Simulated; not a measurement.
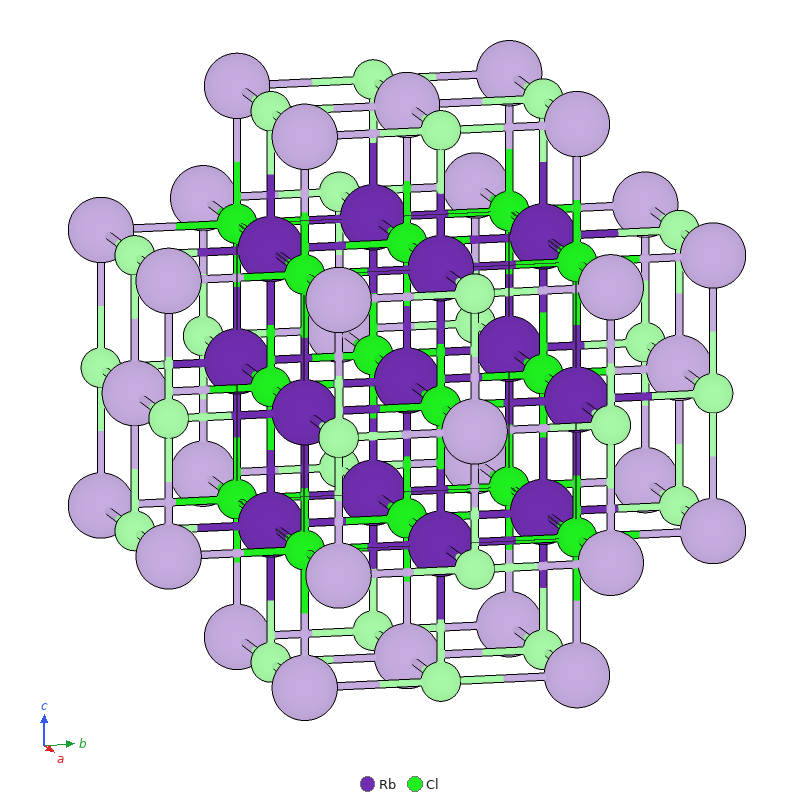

An orthographic ball-and-stick view of the structure, slightly off an axis. The box is the conventional unit cell; atoms on or close to its faces, edges and corners are drawn wherever they repeat. The bonded neighbours beyond the faces are included, in fainter colours.

RbCl, rock salt (NaCl type), space group Fm-3m (No. 225), a = 6.698 Å, b = 6.698 Å, c = 6.698 Å, α = 90.00°, β = 90.00°, γ = 90.00°. The structure comes from a structure type known for this compound. Earlier steps of the study, as a rule a relaxation of our own, may have changed the cell and positions, so they can lie some per cent off the listed ones. It was the input of a calculation with the program.

This one geometry was computed with an electronic-structure code (DFT, plane waves, PAW) at six levels of theory: LDA, PBE, HSE06, PBEsol, r2SCAN and PBE with spin-orbit coupling.

Q: Which level gives the highest pressure at this volume, and what does that say about its equilibrium volume?

A: Highest: PBE (0.0 GPa), HSE06 (-0.2 GPa) and PBE with spin-orbit coupling (0.0 GPa), which points to the largest equilibrium volume. Lowest, with the smallest volume: LDA (-2.2 GPa). Levels within 0.5 GPa of each other can't be told apart.

Q: How does the band gap change with the level of theory?

A: LDA: a gap of 4.40 eV on the k-mesh; PBEsol: a gap of 4.70 eV on the k-mesh; PBE with spin-orbit coupling: a gap of 4.79 eV on the k-mesh; PBE: a gap of 4.84 eV, direct; r2SCAN: a gap of 5.43 eV on the k-mesh; HSE06: a gap of 6.12 eV on the k-mesh.

Q: Collect the results in a table.

A:
| level | cutoff (eV) | k-mesh of the run's cell | gap (eV) | pressure (GPa) |
| --- | --- | --- | --- | --- |
| LDA | 420 | 10×10×10 | 4.40 | -2.2 |
| PBE | 420 | 10×10×10 | 4.84 | 0.0 |
| HSE06 | 420 | 4×4×4 | 6.12 | -0.2 |
| PBEsol | 420 | 10×10×10 | 4.70 | -1.0 |
| r2SCAN | 500 | 10×10×10 | 5.43 | -0.6 |
| PBE with spin-orbit coupling | 420 | 10×10×10 | 4.79 | 0.0 |

Gaps are taken on the k-mesh, the band path or extra points of each run.

Wall time of the runs with 2 atoms in the input: LDA single point, 1.6 s; PBEsol single point, 1.7 s; r2SCAN single point, 4.4 s; HSE06 single point, 8.4 s; PBE single point with spin-orbit coupling, 9.9 s; PBE single point, 12 s. They ran on 2 threads of Arm Neoverse V1. Launch command: `dft run input.yaml --threads 2 --pin off --max-ram 2662MiB --backend cpu --events-out ev --progress --plain --runs-dir out`. Each time covers all that its run computed. The hosts were shared, and the program was a development build.
